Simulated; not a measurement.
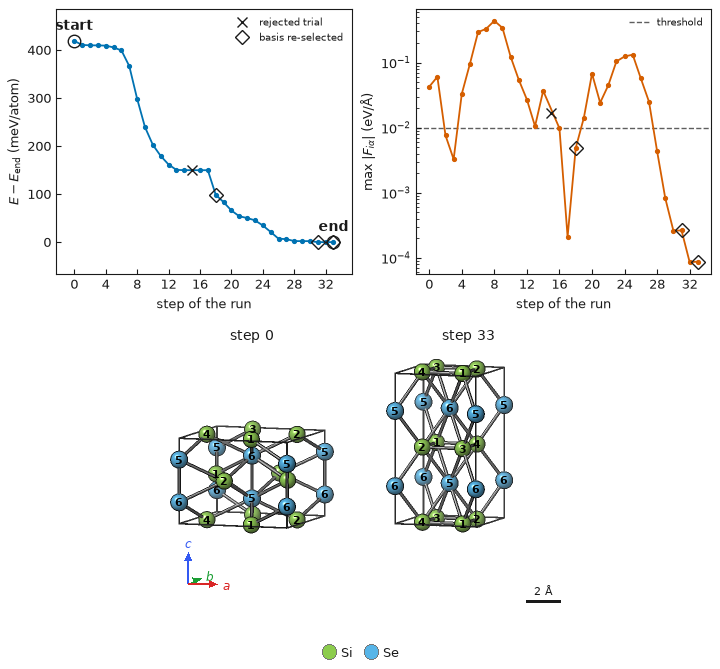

First and last geometry of a relaxation of a crystal of Si2Se (a generated structure, set up in I4/mcm), with the history of the run. The picture is a ball-and-stick view of the conventional cell (2 times the calculation's cell), seen slightly off an axis. Lengths and directions refer to the drawn axes.

Computed with an electronic-structure code, DFT PBE, scalar-relativistic, plane waves, PAW. Settings: plane-wave cutoff 420 eV; k-point mesh 10 × 10 × 10; occupations gaussian; smearing width 0.1 eV; no spin polarisation; cell and atoms relaxed; force threshold 0.01 eV/Å; at most 80 steps.

Question: Did the run converge, and what did it change?

Answer: It converged. The largest moves relative to the cell, 0.89 Å, are those of Si1, Si2, Si3 and Si4. Si4 goes along [1 −1 0]. Se stays in place. The drawn cell changes as follows: a = b 6.780 → 5.074 Å (−25.2 %), c 5.101 → 8.976 Å (+76.0 %); the volume changes by −1.4 %. Near-neighbour distances that change, for instance: Si1–Si2 3.066 → 5.156 Å, Se5–Se6 2.550 → 4.488 Å, Si1–Si2 (another image) 3.788 → 2.537 Å, Si1–Si3 2.406 → 3.588 Å. The space group (tolerance 0.01 Å) goes from I4/mcm (No. 140) to P4/mmm (No. 123). The energy falls by 419 meV per atom in 29 accepted moves (33 points after the start). The largest force component goes from 0.043 to under 0.0001 eV/Å. The pressure goes from 0.11 to 0.02 GPa. The line search rejected the trial step at point 15 of the run, counted from 0. The SCF was repeated 3 times at an unchanged geometry on a basis and grid sized afresh for the cell, which shifted the energy by 50.8 meV per atom at most. Cost: 5.9 min on 1 thread of Intel(R) Xeon(R) 6975P-C (Granite Rapids), with other jobs on the host, peak memory 0.69 GiB.
